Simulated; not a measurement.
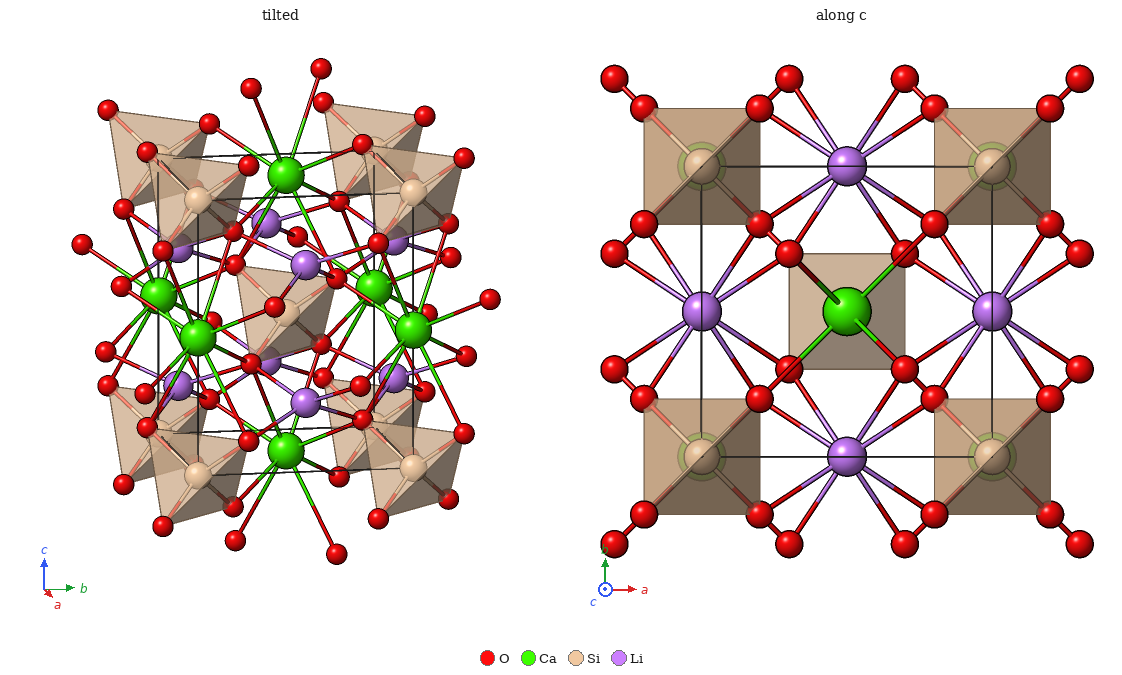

Shown here is a polyhedral view of the crystal, taken slightly off an axis and along the c axis. The wireframe shows the conventional unit cell. Some atoms of the next cells are drawn as well. Cell: a = 5.15 Å, b = 5.15 Å, c = 6.61 Å, α = 90.00°, β = 90.00°, γ = 90.00°.

Provenance: a generated cell, made by putting these elements into a known structure type (the compound may or may not exist in this form); not relaxed. It went into a calculation with the program.

Q: Summary of the structure:

A: Formula: Li$_{2}$CaSiO$_{4}$. Its lattice is body-centred tetragonal, its space group I-42m (No. 121). The cell comprises 2 formula units: 4 Li, 2 Ca, 2 Si, 8 O. The polyhedra are SiO4 tetrahedra; they share no atoms with one another. The O atoms are each bonded to two Ca, two Li and one Si (about 2.4 to 2.7 Å to Ca, 2.0 Å to Li, 1.8 Å to Si). The coordination shell of Ca holds eight O at about 2.4 to 2.7 Å. Each Si is bonded to four O in a tetrahedral arrangement at about 1.8 Å. Li is surrounded by four O at about 2.0 Å. With all bonds counted the structure is a three-dimensional framework. Leaving out the bonds to Ca and Li, what remains is separate SiO4 groups.

Setup: DFT, PAW plane waves, r2SCAN; 500 eV cutoff, k-points about 0.26 Å⁻¹ apart, Fermi-Dirac smearing of 0.1 eV, no spin polarisation.

Q: Classify it as metallic or gapped, with the value.

A: An insulator at this level, with a gap of 5.36 eV on the k-mesh.

Q: What charge does Bader's analysis assign to each element?

A: Li +0.89 e; Ca +1.62 e; Si +3.18 e; O -1.64 e.

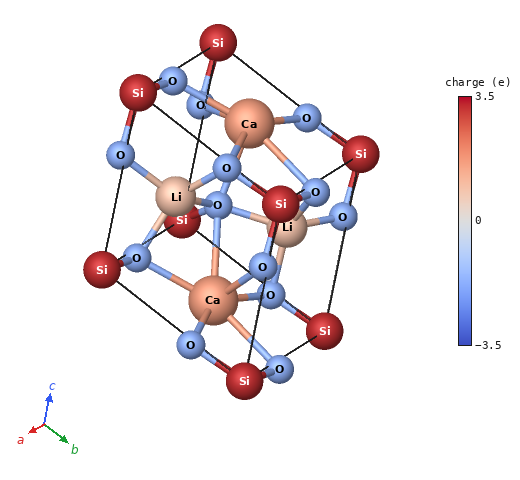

The atoms coloured by those charges. The run's cell of 8 atoms is drawn, so axes and origin can differ from the first picture.

Q: Is this an equilibrium geometry for the method given?

A: No. The largest force is 2.86 eV/Å, on O. The pressure is -14.6 GPa, so the cell would contract.

The run behind this (8 atoms in its input) took 95 s of wall time on one thread (processor not recorded). The program was a development build.
